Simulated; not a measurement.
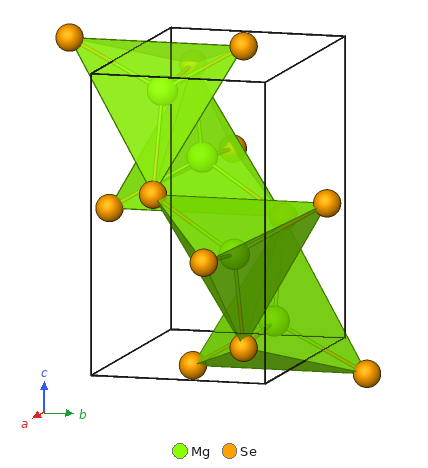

The crystal in a polyhedral representation, seen slightly off an axis. The frame is the conventional unit cell; atoms at its boundary are shown with their periodic copies. Some neighbours outside the box are added. Cell: a = 6.89 Å, b = 4.40 Å, c = 7.43 Å, α = 90.00°, β = 90.00°, γ = 90.00°.

Provenance: a structure type filled with these elements by a generator (whether the compound takes this form wasn't checked). Earlier steps of the study may have refined or changed the cell and positions. A calculation with the program used it as input.

> Characterise what is shown.

It has the composition MgSe. The structure has Pnma (No. 62) symmetry and a primitive orthorhombic lattice. The cell comprises 4 formula units: 4 Mg, 4 Se. The polyhedra are MgSe4 tetrahedra; they share corners and edges. The neighbours of Mg are four Se in a distorted tetrahedral arrangement at about 2.6 Å. The coordination shell of Se holds four Mg at about 2.6 Å. The bonds build a three-dimensional framework.

Computational set-up: unnamed code, DFT PBE, scalar-relativistic, plane waves, PAW, a 420 eV plane-wave basis, Brillouin-zone sampling on a 4×6×4 mesh, Gaussian smearing of 0.02 eV, no spin polarisation.

> Is the electronic structure metallic or gapped?

A semiconductor at this level, with a gap of 2.39 eV, direct.

> What charge does Bader's analysis assign to each element?

Mg +1.60 e; Se -1.60 e.

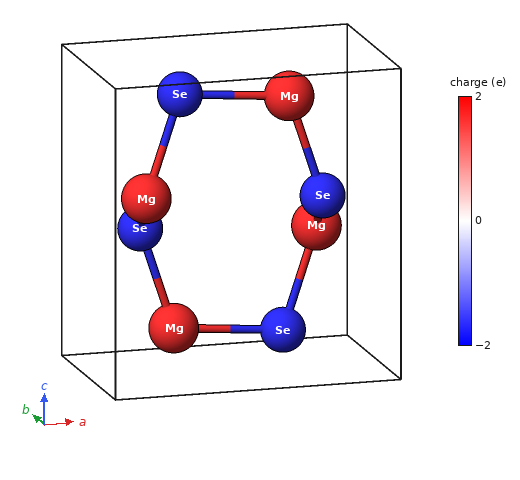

The atoms coloured by those charges. The run's cell of 8 atoms is drawn.

> Are forces and stress small enough to call this relaxed?

Yes. All forces vanish to within 0.01 eV/Å. The pressure is 0.0 GPa, close to zero.

Time and hardware: the PBE single point behind this (8 atoms in its input) took 3.8 min (wall time) on one thread of Arm Neoverse V1, with a peak memory of 1.5 GiB. Launch command: `dft run input.yaml --threads 1 --pin off --max-ram 2560MiB --backend cpu --events-out ev --progress --plain --runs-dir out`. The host was shared with other jobs. The program was a development build.
